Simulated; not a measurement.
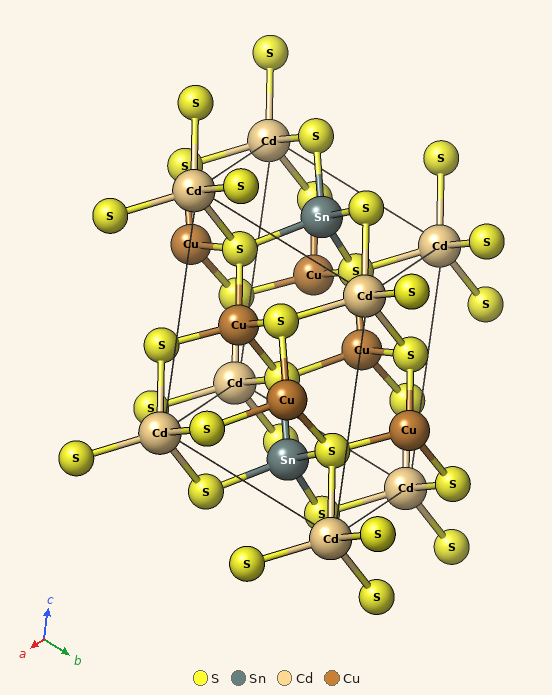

Ball-and-stick drawing of the structure, looking slightly off an axis. The edges of the cell (the run's own, in a reduced setting) are marked. Atoms just outside the outline that bond to atoms inside are added.

```yaml
crystal:
  lattice:
    - [-5.58869, -0.01044, -0.12848]
    - [0.01044, 5.61286, -0.01280]
    - [2.66355, -2.78870, -5.53122]
  atoms:
    - { symbol: S, position: [0.62790, 0.13692, 0.73463] }
    - { symbol: S, position: [0.87509, 0.87811, 0.27622] }
    - { symbol: S, position: [0.12251, 0.59425, 0.73786] }
    - { symbol: S, position: [0.40569, 0.38068, 0.26064] }
    - { symbol: Sn, position: [0.47505, 0.49826, 0.99226] }
    - { symbol: Cd, position: [0.00413, 0.98248, 0.98625] }
    - { symbol: Cu, position: [0.77060, 0.24003, 0.49573] }
    - { symbol: Cu, position: [0.23709, 0.72709, 0.49516] }
```

Level of theory and settings: unnamed code, DFT, PAW plane waves, r2SCAN+U, E_cut = 500 eV, k-points about 0.37 Å⁻¹ apart, Fermi-Dirac smearing of 0.1 eV, U_eff = 4.37 eV on Cu d, collinear spins.

> State the Bader charges by element.

Cd +0.94 e; Cu +0.49 e; Sn +1.58 e; S -0.89 to -0.85 e.

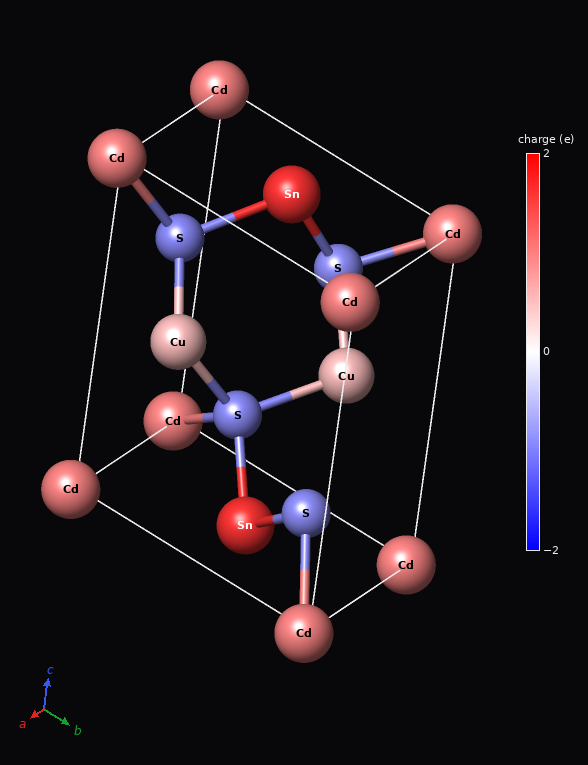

The atoms coloured by those charges.

The structure is a generated cell, made by substituting some atoms of a known structure, with the atoms shaken; no relaxation was done. It was run through an electronic-structure code as a DFT input.

At this level of theory the cell isn't at rest (force components up to 2.3 eV/Å), so its distances can differ from those at equilibrium, the more so the softer the solid.

Cost: the run behind this (8 atoms in its input) took 2 min (wall time) on one thread (processor not recorded). The program was a development build.
